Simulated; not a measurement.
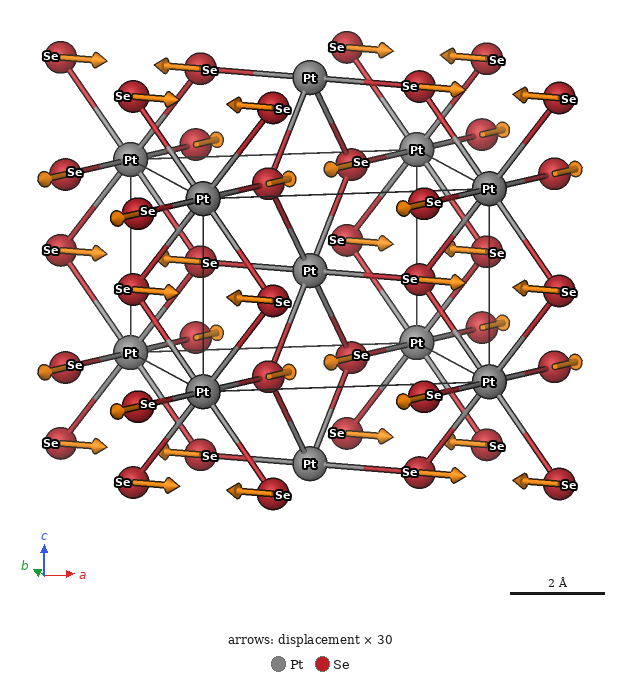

A relaxation of a crystal of PtSe2 (built on the rutile type). The starting structure is drawn; orange arrows show the displacements (the part carried along by the change of the cell is left out), 30 times their true length.

A ball-and-stick model of the cell of the calculation, seen slightly off an axis.

The calculation used DFT, PBEsol, plane waves, PAW. Set-up: plane-wave cutoff 420 eV; k-point mesh 4 × 4 × 6; occupations fermi dirac; smearing width 0.03 eV; no spin polarisation; cell and atoms relaxed; force threshold 0.01 eV/Å; at most 120 steps.

### Describe the change and its energy.

The largest moves relative to the cell, 0.039 Å, are those of Se atoms. Pt stays in place. The drawn cell changes as follows: a = b 6.322 → 5.694 Å (−9.9 %), c 4.172 → 3.975 Å (−4.7 %); the volume changes by −22.7 %. Near-neighbour distances that change, for instance: Se–Se 3.487 → 3.061 Å, Pt–Se 2.727 → 2.495 Å, Pt–Se 2.719 → 2.509 Å. Bond angles that change, for instance: Se–Pt–Se 79.8° → 75.2°, Pt–Se–Pt 100.2° → 104.8°, Se–Pt–Se 100.2° → 104.8°. The space group stays P4_2/mnm (No. 136). The energy falls by 386 meV per atom in 5 accepted moves (6 points after the start). Largest force component: 0.46 eV/Å at the start, 0.0018 eV/Å at the end. The pressure goes from −15.12 to 0.01 GPa. At 1 point the geometry stayed and the basis and grid were re-selected for the new cell (energy shift of 0.9 meV per atom at most each time). The run took 50 s on 2 threads of Arm Neoverse V1 (shared host), peak memory 0.56 GiB.
